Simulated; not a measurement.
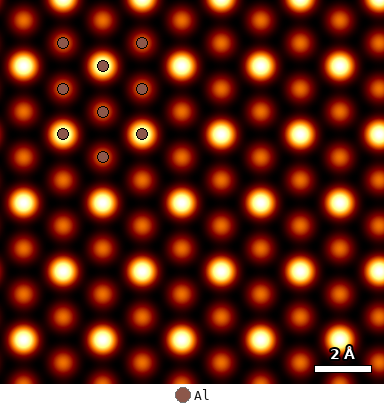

Z-contrast image of Al (P6_3/mmc, No. 194) along [001]. Simulation: incoherent imaging, intensity Z^1.6 per atom, probe width 0.88 Å, thin sample. The probe carries 15 % of its weight in a tail 2.5 times as wide. Structure used: the input geometry of an electronic-structure calculation (not necessarily at equilibrium); the starting structure was generated, so it need not be a known form of this composition.

Coloured dots in one corner mark the columns of the model.

### Describe what the image shows.

The columns repeat on a hexagonal net with a repeat of 2.88 Å (plane group p6mm). The brightest columns hold 2 Al per repeat; in falling brightness follow 1 Al (about 45 %). Brightness is counted from the darkest point of the image. The shortest distance between visible columns is 1.66 Å in projection. Along the beam the structure repeats every 9.73 Å (by the cell; the image doesn't show it).

Time and hardware: the run behind this (4 atoms in its input) took 4.5 s of wall time on 2 threads of Arm Neoverse N1. The host was shared, and the program was a development build.
